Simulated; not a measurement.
**Geometry relaxation of WC (part 1 of 2)**

The run: geometry relaxation of WC (Pm-3m, 2 atoms in the cell). Method and program: DFT, PBE, PAW with the program's default frozen-core files, scalar-relativistic, no spin polarisation.

The structure was built on a prototype by a generator; it need not be a known phase. Its volume is 0.82 times that of the source entry. It belongs to a series of runs on one base structure; here: CsCl relaxed under pressure, PAW files.

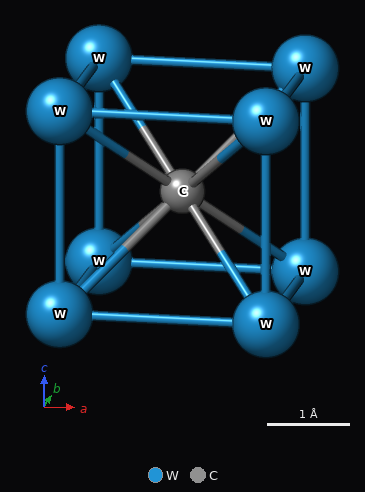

**Figure 1.** The input geometry (ball-and-stick view of the cell of the calculation, seen slightly off an axis). Near neighbours in the crystal (not all of them lie inside the picture): W has 8 C at 2.23 Å and 6 W at 2.58 Å; C has 8 W at 2.23 Å.

Input file
```yaml
crystal:
  lattice:
    - [2.5776415175, 0.0, 0.0]
    - [0.0, 2.5776415175, 0.0]
    - [0.0, 0.0, 2.5776415175]
  atoms:
    - { symbol: W, position: [0.0, 0.0, 0.0] }
    - { symbol: C, position: [0.5, 0.5, 0.5] }
kpoints:
  mp_grid: { grid: [15, 15, 15] }
scf:
  occupations: { method: fermi_dirac, width: 0.08 }
hamiltonian:
  xc: pbe
  pseudopotentials: { kind: paw }
output:
  forces: true
  stress: true
  eigenvalues: true
  write_density: true
  write_potential: true
  elf: true
  volumetric_format: npy
relax:
  f_tol: 0.005
  max_steps: 40
  cell: { p_target: 76.0, stress_tol: 0.038 }
```

Hardware: 1 thread of Arm Neoverse V2, 24 GiB of memory available, shared host.

Run as:
```bash
dft run input.yaml --threads 1 --pin off --max-ram 3584MiB --backend cpu --events-out ev --progress --plain --runs-dir out
```

Log
```
Engine: dft, aarch64-unknown-linux-gnu
Pseudopotentials: kind: paw
Pseudopotential: W, paw, valence charge 14, recommended cutoff 420 eV (normal), W.paw
Pseudopotential: C, paw, valence charge 4, recommended cutoff 420 eV (normal), C.paw
Functional definition: PBE
  parameter kappa = 0.804
  parameter beta = 0.06672455060314922
  exchange = pbe_x(kappa = kappa, mu = beta*pi^2/3)
  correlation = pbe_c(beta = beta)
Crystal: 2 atoms, lattice volume = 17.126 Å³
Basis set: ecut = 420 eV, 341 PW (Γ), exchange–correlation on 36×36×36 points (8 copies of the dense FFT grid, shifted against one another)
Bands: 13, of which v1, the nominal top of the filled ones, is band 9 counted from 1 (8 counted from 0)
Symmetry: 48 space group operations
Space group: Pm-3m (ITA 221), of the structure as read, at distance tolerance 2.6e-5 Å
k-points: 120 of 3375
Non-local potential: W, projectors of the file, l = 0: 3, l = 1: 2, l = 2: 2, l = 3: 1
Non-local potential: C, projectors of the file, l = 0: 2, l = 1: 2, l = 2: 1
PAW form: soft (Blöchl's): semilocal exchange-correlation on the pseudo side does not see the compensation charge
PAW one-centre angular grid: W, 590 points (default); XC on 64 Gauss nodes
PAW one-centre angular grid: C, 110 points (default); XC on 64 Gauss nodes
Initial density: superposition of atomic densities (neutral atoms: chi_scale 0, normalization atom), corrected by the library's trained network
Initial wavefunctions: pseudopotential atomic-orbital guess
Functional: x = pbe(κ = 0.804, μ = 0.2195149727645171), c = pbe(β = 0.06672455060314922)
SCF iter   1: F=—  HF=-10633.521854 eV  |F-HF|=—  |Δ(HF+E_count)|=         —  Δρ=2.05e-2  dr2=8.86e-2  ethr=1.77e-3  ⟨swp⟩=5.0  Hψ=7608  notcnv=0
preconditioner: auto → none  [metal: Δε(μ)=0.015 eV  Ē_g=11.170 eV  σ=0.080 eV  W_gap=0.05  n_scr=6 (ndim 8)  ℏωp=28.4 eV  f_vac=0.000  D(μ)=0.60/eV (n_scr^D=6)  sad-step TF]
SCF iter   2: F=—  HF=-10633.515105 eV  |F-HF|=—  |Δ(HF+E_count)|=   6.75e-3  Δρ=1.51e-2  dr2=5.04e-2  ethr=4.92e-4  ⟨swp⟩=1.0  Hψ=2523  notcnv=0
SCF iter   3: F=—  HF=-10633.504748 eV  |F-HF|=—  |Δ(HF+E_count)|=   1.04e-2  Δρ=2.77e-3  dr2=1.89e-3  ethr=2.80e-4  ⟨swp⟩=2.0  Hψ=1939  notcnv=0
SCF iter   4: F=—  HF=-10633.504237 eV  |F-HF|=—  |Δ(HF+E_count)|=   5.11e-4  Δρ=2.94e-4  dr2=1.06e-5  ethr=1.05e-5  ⟨swp⟩=2.1  Hψ=1888  notcnv=0
SCF iter   5: F=—  HF=-10633.504225 eV  |F-HF|=—  |Δ(HF+E_count)|=   1.19e-5  Δρ=5.95e-5  dr2=4.01e-7  ethr=5.87e-8  ⟨swp⟩=2.0  Hψ=2558  notcnv=0  defer=1
SCF iter   6: F=-10633.504225 eV  HF=-10633.504225 eV  |F-HF|=2.70e-9  |Δ(HF+E_count)|=   2.81e-8  Δρ=7.76e-6  dr2=6.23e-9  ethr=5.56e-10  ⟨swp⟩=9.7  Hψ=10595  notcnv=0
SCF 1 converged in 6 iterations: F = -10633.504225 eV  dr2 = 6.23e-9
  greatest PAW one-centre occupation: 0.999 electrons in one spin orbital (limit 2), on the W atom at site 0 (counted from 0), in its partial waves of l = 0
relax step   1: F+E_penalty+E_count = -10633.50422505 eV  Δ(F+E_penalty+E_count) = +0.000e0 eV  max|allowed force component| = 4.865e-30 eV/Å  Δτ_max = 0.0000 Å  P = +88.504 GPa  Ω = 17.126 Å³  (6 SCF iters, dr2 threshold 1.00e-7 eV, accepted)
Crystal: 2 atoms, lattice volume = 17.626 Å³
Initial density: handed on by an earlier stage of this run
Initial wavefunctions: those handed on with the density
iter 1 solved again at ethr=6.33e-5 eV; its pass at ethr=3.10e-3 eV (dr2=1.14e-2 eV) is discarded
SCF iter   1: F=—  HF=-10633.750533 eV  |F-HF|=—  |Δ(HF+E_count)|=         —  Δρ=7.51e-3  dr2=1.16e-2  ethr=6.33e-5  ⟨swp⟩=1.0  Hψ=9026  notcnv=0
preconditioner: auto → none  [metal: Δε(μ)=0.018 eV  Ē_g=10.798 eV  σ=0.080 eV  W_gap=0.06  n_scr=6 (ndim 8)  ℏωp=28.0 eV  f_vac=0.000  D(μ)=0.46/eV (n_scr^D=0)]
SCF iter   2: F=—  HF=-10633.748478 eV  |F-HF|=—  |Δ(HF+E_count)|=   2.06e-3  Δρ=3.25e-3  dr2=2.34e-3  ethr=6.33e-5  ⟨swp⟩=1.0  Hψ=1560  notcnv=0
SCF iter   3: F=—  HF=-10633.747966 eV  |F-HF|=—  |Δ(HF+E_count)|=   5.12e-4  Δρ=2.33e-4  dr2=6.35e-6  ethr=1.30e-5  ⟨swp⟩=1.9  Hψ=1919  notcnv=0
SCF iter   4: F=—  HF=-10633.747963 eV  |F-HF|=—  |Δ(HF+E_count)|=   3.48e-6  Δρ=3.15e-5  dr2=6.55e-8  ethr=3.53e-8  ⟨swp⟩=2.3  Hψ=2172  notcnv=0
iter 5 did not close the SCF: its close was put off for the readings that it lacked (scf_convergence_deferred on its scf_iter line)
SCF iter   5: F=-10633.747963 eV  HF=-10633.747963 eV  |F-HF|=1.91e-10  |Δ(HF+E_count)|=   4.36e-8  Δρ=5.12e-6  dr2=1.67e-9  ethr=3.64e-10  ⟨swp⟩=2.7  Hψ=2575  notcnv=0
SCF iter   6: F=-10633.747963 eV  HF=-10633.747963 eV  |F-HF|=3.27e-11  |Δ(HF+E_count)|=  9.28e-10  Δρ=4.85e-7  dr2=4.16e-11  ethr=9.27e-12  ⟨swp⟩=5.0  Hψ=7787  notcnv=0
SCF 2 converged in 6 iterations: F = -10633.747963 eV  dr2 = 4.16e-11
relax step   2: F+E_penalty+E_count = -10633.74796276 eV  Δ(F+E_penalty+E_count) = -2.437e-1 eV  max|allowed force component| = 8.546e-31 eV/Å  Δτ_max = 0.0000 Å  P = +69.118 GPa  Ω = 17.626 Å³  energy of the carried Pulay correction = -1.318e-3 eV  (6 SCF iters, dr2 threshold 2.00e-7 eV, accepted)
Crystal: 2 atoms, lattice volume = 17.445 Å³
iter 1 solved again at ethr=7.84e-6 eV; its pass at ethr=3.10e-3 eV (dr2=1.41e-3 eV) is discarded
SCF iter   1: F=—  HF=-10633.667063 eV  |F-HF|=—  |Δ(HF+E_count)|=         —  Δρ=2.64e-3  dr2=1.41e-3  ethr=7.84e-6  ⟨swp⟩=1.7  Hψ=8770  notcnv=0
preconditioner: auto → none  [metal: Δε(μ)=0.025 eV  Ē_g=10.923 eV  σ=0.080 eV  W_gap=0.08  n_scr=6 (ndim 8)  ℏωp=28.1 eV  f_vac=0.000  D(μ)=0.51/eV (n_scr^D=0)]
SCF iter   2: F=—  HF=-10633.666819 eV  |F-HF|=—  |Δ(HF+E_count)|=   2.44e-4  Δρ=1.14e-3  dr2=2.82e-4  ethr=7.81e-6  ⟨swp⟩=1.0  Hψ=1560  notcnv=0
SCF iter   3: F=—  HF=-10633.666756 eV  |F-HF|=—  |Δ(HF+E_count)|=   6.35e-5  Δρ=9.30e-5  dr2=1.25e-6  ethr=1.57e-6  ⟨swp⟩=1.6  Hψ=1834  notcnv=0
SCF iter   4: F=—  HF=-10633.666750 eV  |F-HF|=—  |Δ(HF+E_count)|=   5.58e-6  Δρ=1.35e-5  dr2=1.88e-8  ethr=6.96e-9  ⟨swp⟩=2.2  Hψ=2148  notcnv=0
iter 5 did not close the SCF: its close was put off for the readings that it lacked (scf_convergence_deferred on its scf_iter line)
SCF iter   5: F=-10633.666750 eV  HF=-10633.666750 eV  |F-HF|=2.22e-10  |Δ(HF+E_count)|=   4.82e-9  Δρ=2.77e-6  dr2=7.23e-10  ethr=1.04e-10  ⟨swp⟩=2.4  Hψ=2438  notcnv=0
SCF iter   6: F=-10633.666750 eV  HF=-10633.666750 eV  |F-HF|=3.64e-12  |Δ(HF+E_count)|=  1.56e-10  Δρ=2.89e-7  dr2=1.00e-11  ethr=4.02e-12  ⟨swp⟩=4.8  Hψ=7450  notcnv=0
SCF 3 converged in 6 iterations: F = -10633.666750 eV  dr2 = 1.00e-11
relax step   3: F+E_penalty+E_count = -10633.66674996 eV  Δ(F+E_penalty+E_count) = +8.121e-2 eV  max|allowed force component| = 6.409e-31 eV/Å  Δτ_max = 0.0000 Å  P = +75.835 GPa  Ω = 17.445 Å³  energy of the carried Pulay correction = -8.457e-4 eV  (6 SCF iters, dr2 threshold 2.00e-7 eV, accepted)
Crystal: 2 atoms, lattice volume = 17.441 Å³
iter 1 solved again at ethr=4.73e-9 eV; its pass at ethr=3.10e-3 eV (dr2=8.51e-7 eV) is discarded
SCF iter   1: F=—  HF=-10633.664693 eV  |F-HF|=—  |Δ(HF+E_count)|=         —  Δρ=6.49e-5  dr2=8.53e-7  ethr=4.73e-9  ⟨swp⟩=1.8  Hψ=8450  notcnv=0
preconditioner: auto → none  [metal: Δε(μ)=0.042 eV  Ē_g=10.922 eV  σ=0.080 eV  W_gap=0.13  n_scr=6 (ndim 8)  ℏωp=28.1 eV  f_vac=0.000  D(μ)=0.50/eV (n_scr^D=0)]
SCF iter   2: F=—  HF=-10633.664687 eV  |F-HF|=—  |Δ(HF+E_count)|=   5.64e-6  Δρ=2.82e-5  dr2=1.73e-7  ethr=4.73e-9  ⟨swp⟩=1.0  Hψ=1560  notcnv=0
iter 3 did not close the SCF: its close was put off for the readings that it lacked (scf_convergence_deferred on its scf_iter line)
SCF iter   3: F=-10633.664687 eV  HF=-10633.664687 eV  |F-HF|=2.86e-10  |Δ(HF+E_count)|=   3.87e-8  Δρ=2.24e-6  dr2=6.33e-10  ethr=9.59e-10  ⟨swp⟩=1.7  Hψ=1841  notcnv=0
iter 4 did not close the SCF: its close was put off for the readings that it lacked (scf_convergence_deferred on its scf_iter line)
SCF iter   4: F=-10633.664687 eV  HF=-10633.664687 eV  |F-HF|=9.09e-12  |Δ(HF+E_count)|=  1.51e-10  Δρ=3.50e-7  dr2=1.39e-11  ethr=3.52e-12  ⟨swp⟩=2.2  Hψ=2192  notcnv=0
iter 5 did not close the SCF: its close was put off for the readings that it lacked (scf_convergence_deferred on its scf_iter line)
SCF iter   5: F=-10633.664687 eV  HF=-10633.664687 eV  |F-HF|=1.82e-12  |Δ(HF+E_count)|=  5.46e-12  Δρ=6.32e-8  dr2=4.37e-13  ethr=1.00e-12  ⟨swp⟩=1.0  Hψ=1560  notcnv=0
iter 6 did not close the SCF: its close was put off for the readings that it lacked (scf_convergence_deferred on its scf_iter line)
SCF iter   6: F=-10633.664687 eV  HF=-10633.664687 eV  |F-HF|=9.09e-12  |Δ(HF+E_count)|=  1.27e-11  Δρ=8.98e-9  dr2=7.04e-15  ethr=1.00e-12  ⟨swp⟩=1.0  Hψ=1560  notcnv=0
SCF iter   7: F=-10633.664687 eV  HF=-10633.664687 eV  |F-HF|=5.46e-12  |Δ(HF+E_count)|=  9.09e-12  Δρ=1.46e-9  dr2=2.99e-16  ethr=1.00e-12  ⟨swp⟩=3.1  Hψ=5224  notcnv=0
SCF 4 converged in 7 iterations: F = -10633.664687 eV  dr2 = 2.99e-16
relax step   4: F+E_penalty+E_count = -10633.66468688 eV  Δ(F+E_penalty+E_count) = +2.063e-3 eV  max|allowed force component| = 5.752e-31 eV/Å  Δτ_max = 0.0000 Å  P = +76.002 GPa  Ω = 17.441 Å³  energy of the carried Pulay correction = -8.342e-4 eV  (7 SCF iters, accepted)
Initial wavefunctions: pseudopotential atomic-orbital guess (no wavefunctions were taken with the density)
iter 1 solved again at ethr=4.98e-8 eV; its pass at ethr=3.10e-3 eV (dr2=8.97e-6 eV) is discarded
SCF iter   1: F=—  HF=-10633.665517 eV  |F-HF|=—  |Δ(HF+E_count)|=         —  Δρ=1.64e-4  dr2=3.70e-7  ethr=4.98e-8  ⟨swp⟩=3.0  Hψ=11999  notcnv=0
SCF iter   2: F=—  HF=-10633.665513 eV  |F-HF|=—  |Δ(HF+E_count)|=   3.85e-6  Δρ=8.11e-5  dr2=7.32e-8  ethr=2.05e-9  ⟨swp⟩=1.3  Hψ=1723  notcnv=0
SCF iter   3: F=—  HF=-10633.665514 eV  |F-HF|=—  |Δ(HF+E_count)|=   1.07e-6  Δρ=5.46e-6  dr2=5.16e-10  ethr=4.07e-10  ⟨swp⟩=2.3  Hψ=2351  notcnv=0
iter 4 did not close the SCF: its close was put off for the readings that it lacked (scf_convergence_deferred on its scf_iter line)
SCF iter   4: F=-10633.665514 eV  HF=-10633.665514 eV  |F-HF|=5.46e-12  |Δ(HF+E_count)|=   4.30e-9  Δρ=2.27e-7  dr2=3.00e-12  ethr=2.86e-12  ⟨swp⟩=2.5  Hψ=2428  notcnv=0
iter 5 did not close the SCF: its close was put off for the readings that it lacked (scf_convergence_deferred on its scf_iter line)
SCF iter   5: F=-10633.665514 eV  HF=-10633.665514 eV  |F-HF|=3.64e-12  |Δ(HF+E_count)|=  5.46e-12  Δρ=4.01e-8  dr2=1.68e-13  ethr=1.00e-12  ⟨swp⟩=1.0  Hψ=1560  notcnv=0
iter 6 did not close the SCF: its close was put off for the readings that it lacked (scf_convergence_deferred on its scf_iter line)
SCF iter   6: F=-10633.665514 eV  HF=-10633.665514 eV  |F-HF|=3.64e-12  |Δ(HF+E_count)|=  5.46e-12  Δρ=5.95e-9  dr2=1.62e-15  ethr=1.00e-12  ⟨swp⟩=1.0  Hψ=1560  notcnv=0
iter 7 did not close the SCF: its close was put off for the readings that it lacked (scf_convergence_deferred on its scf_iter line)
SCF iter   7: F=-10633.665514 eV  HF=-10633.665514 eV  |F-HF|=1.82e-12  |Δ(HF+E_count)|=  5.46e-12  Δρ=1.38e-9  dr2=2.42e-16  ethr=1.00e-12  ⟨swp⟩=1.0  Hψ=1560  notcnv=0
SCF iter   8: F=-10633.665514 eV  HF=-10633.665514 eV  |F-HF|=1.82e-12  |Δ(HF+E_count)|=    0.00e0  Δρ=1.99e-10  dr2=2.55e-18  ethr=1.00e-12  ⟨swp⟩=2.2  Hψ=4164  notcnv=0
SCF 5 converged in 8 iterations: F = -10633.665514 eV  dr2 = 2.55e-18
relax step   5: F+E_penalty+E_count = -10633.66551406 eV  Δ(F+E_penalty+E_count) = -8.272e-4 eV  max|allowed force component| = 5.259e-31 eV/Å  Δτ_max = 0.0000 Å  P = +76.040 GPa  Ω = 17.441 Å³  stress off target by 4.04e-2 GPa  SCF on the basis re-selected at this cell (its energy is not comparable with the rows above)  (8 SCF iters)
basis re-selected at this cell: Δ(F+E_penalty+E_count) = -8.272e-4 eV, ΔP = +0.038 GPa vs the last step (what re-selecting the basis moved, of the pressure what is left beyond the Pulay correction that the steps carried, after the strain that the cell walked since its last selection, with what the two solves' SCF thresholds leave and, on support functions, any second-order correction that the steps lacked; it is no measure of the basis error at this ecutwfc). This SCF's stress stands 4.04e-2 GPa from its target on what of the cell is left free (relax.cell.stress_tol is 3.80e-2 GPa) and its largest allowed force component is 5.26e-31 eV/Å (relax.f_tol is 5.00e-3 eV/Å): not within both, so this SCF does not close the relaxation
Crystal: 2 atoms, lattice volume = 17.442 Å³
iter 1 solved again at ethr=2.83e-10 eV; its pass at ethr=3.10e-3 eV (dr2=5.09e-8 eV) is discarded
SCF iter   1: F=—  HF=-10633.666020 eV  |F-HF|=—  |Δ(HF+E_count)|=         —  Δρ=1.60e-5  dr2=5.11e-8  ethr=2.83e-10  ⟨swp⟩=1.6  Hψ=8437  notcnv=0
preconditioner: auto → none  [metal: Δε(μ)=0.041 eV  Ē_g=10.921 eV  σ=0.080 eV  W_gap=0.13  n_scr=6 (ndim 8)  ℏωp=28.1 eV  f_vac=0.000  D(μ)=0.50/eV (n_scr^D=0)]
SCF iter   2: F=—  HF=-10633.666015 eV  |F-HF|=—  |Δ(HF+E_count)|=   5.58e-6  Δρ=6.84e-6  dr2=1.02e-8  ethr=2.83e-10  ⟨swp⟩=2.6  Hψ=2141  notcnv=0
iter 3 did not close the SCF: its close was put off for the readings that it lacked (scf_convergence_deferred on its scf_iter line)
SCF iter   3: F=-10633.666015 eV  HF=-10633.666015 eV  |F-HF|=3.64e-12  |Δ(HF+E_count)|=   2.09e-9  Δρ=5.02e-7  dr2=2.71e-11  ethr=5.67e-11  ⟨swp⟩=2.1  Hψ=1931  notcnv=0
iter 4 did not close the SCF: its close was put off for the readings that it lacked (scf_convergence_deferred on its scf_iter line)
SCF iter   4: F=-10633.666015 eV  HF=-10633.666015 eV  |F-HF|=5.46e-12  |Δ(HF+E_count)|=  1.82e-12  Δρ=1.01e-7  dr2=8.15e-13  ethr=1.00e-12  ⟨swp⟩=1.5  Hψ=1684  notcnv=0
iter 5 did not close the SCF: its close was put off for the readings that it lacked (scf_convergence_deferred on its scf_iter line)
SCF iter   5: F=-10633.666015 eV  HF=-10633.666015 eV  |F-HF|=5.46e-12  |Δ(HF+E_count)|=  3.64e-12  Δρ=1.31e-8  dr2=1.15e-14  ethr=1.00e-12  ⟨swp⟩=1.0  Hψ=1560  notcnv=0
iter 6 did not close the SCF: its close was put off for the readings that it lacked (scf_convergence_deferred on its scf_iter line)
SCF iter   6: F=-10633.666015 eV  HF=-10633.666015 eV  |F-HF|=3.64e-12  |Δ(HF+E_count)|=  1.82e-12  Δρ=2.06e-9  dr2=2.81e-16  ethr=1.00e-12  ⟨swp⟩=1.0  Hψ=1560  notcnv=0
SCF iter   7: F=-10633.666015 eV  HF=-10633.666015 eV  |F-HF|=3.64e-12  |Δ(HF+E_count)|=  3.64e-12  Δρ=3.58e-10  dr2=1.21e-17  ethr=1.00e-12  ⟨swp⟩=2.8  Hψ=4749  notcnv=0
SCF 6 converged in 7 iterations: F = -10633.666015 eV  dr2 = 1.21e-17
relax step   6: F+E_penalty+E_count = -10633.66601454 eV  Δ(F+E_penalty+E_count) = -5.005e-4 eV  max|allowed force component| = 4.273e-31 eV/Å  Δτ_max = 0.0000 Å  P = +76.000 GPa  Ω = 17.442 Å³  energy of the carried Pulay correction = -2.718e-6 eV  (7 SCF iters, accepted)
iter 1 solved again at ethr=4.15e-8 eV; its pass at ethr=3.10e-3 eV (dr2=7.47e-6 eV) is discarded
SCF iter   1: F=—  HF=-10633.666022 eV  |F-HF|=—  |Δ(HF+E_count)|=         —  Δρ=1.34e-6  dr2=1.24e-10  ethr=4.15e-8  ⟨swp⟩=3.0  Hψ=12049  notcnv=0
eigensolver tolerance schedule: the retry pair's looser diagonalisation over-reported the residual by 60272.84 of it (diagonalisation noise at 4.18 of the residual, at the tolerance the schedule requests for it); recorded, not acted on — ethr = c·dr2/N_el stays at c = 1.0e-1
preconditioner: auto → none  [metal: Δε(μ)=0.042 eV  Ē_g=10.921 eV  σ=0.080 eV  W_gap=0.13  n_scr=6 (ndim 8)  ℏωp=28.1 eV  f_vac=0.000  D(μ)=0.50/eV (n_scr^D=0)]
SCF iter   2: F=—  HF=-10633.666015 eV  |F-HF|=—  |Δ(HF+E_count)|=   7.95e-6  Δρ=7.12e-7  dr2=3.97e-11  ethr=1.00e-12  ⟨swp⟩=3.9  Hψ=3877  notcnv=0
SCF iter   3: F=—  HF=-10633.666015 eV  |F-HF|=—  |Δ(HF+E_count)|=  7.28e-12  Δρ=4.61e-7  dr2=1.55e-11  ethr=1.00e-12  ⟨swp⟩=1.0  Hψ=1560  notcnv=0
iter 4 did not close the SCF: its close was put off for the readings that it lacked (scf_convergence_deferred on its scf_iter line)
SCF iter   4: F=-10633.666015 eV  HF=-10633.666015 eV  |F-HF|=1.82e-12  |Δ(HF+E_count)|=  1.82e-12  Δρ=2.76e-7  dr2=5.29e-12  ethr=1.00e-12  ⟨swp⟩=1.0  Hψ=1560  notcnv=0
iter 5 did not close the SCF: its close was put off for the readings that it lacked (scf_convergence_deferred on its scf_iter line)
SCF iter   5: F=-10633.666015 eV  HF=-10633.666015 eV  |F-HF|=5.46e-12  |Δ(HF+E_count)|=  7.28e-12  Δρ=2.41e-7  dr2=4.06e-12  ethr=1.00e-12  ⟨swp⟩=1.0  Hψ=1560  notcnv=0
iter 6 did not close the SCF: its close was put off for the readings that it lacked (scf_convergence_deferred on its scf_iter line)
SCF iter   6: F=-10633.666015 eV  HF=-10633.666015 eV  |F-HF|=0.00e0  |Δ(HF+E_count)|=  5.46e-12  Δρ=7.41e-8  dr2=3.29e-13  ethr=1.00e-12  ⟨swp⟩=1.0  Hψ=1560  notcnv=0
iter 7 did not close the SCF: its close was put off for the readings that it lacked (scf_convergence_deferred on its scf_iter line)
SCF iter   7: F=-10633.666015 eV  HF=-10633.666015 eV  |F-HF|=5.46e-12  |Δ(HF+E_count)|=  1.82e-12  Δρ=9.12e-8  dr2=5.93e-13  ethr=1.00e-12  ⟨swp⟩=1.0  Hψ=1560  notcnv=0
SCF iter   8: F=-10633.666015 eV  HF=-10633.666015 eV  |F-HF|=3.64e-12  |Δ(HF+E_count)|=    0.00e0  Δρ=1.84e-8  dr2=2.01e-14  ethr=1.00e-12  ⟨swp⟩=3.7  Hψ=5381  notcnv=0
SCF 7 converged in 8 iterations: F = -10633.666015 eV  dr2 = 2.01e-14
relax step   7: F+E_penalty+E_count = -10633.66601454 eV  Δ(F+E_penalty+E_count) = +0.000e0 eV  max|allowed force component| = 3.944e-31 eV/Å  Δτ_max = 0.0000 Å  P = +76.000 GPa  Ω = 17.442 Å³  stress off target by 1.39e-4 GPa  SCF on the basis re-selected at this cell (its energy is not comparable with the rows above)  (8 SCF iters)
```

Cost: the run behind this (2 atoms in its input) took 16 s of wall time on one thread of Arm Neoverse V2. The machine was shared, so the time is rough. The program was a development build.
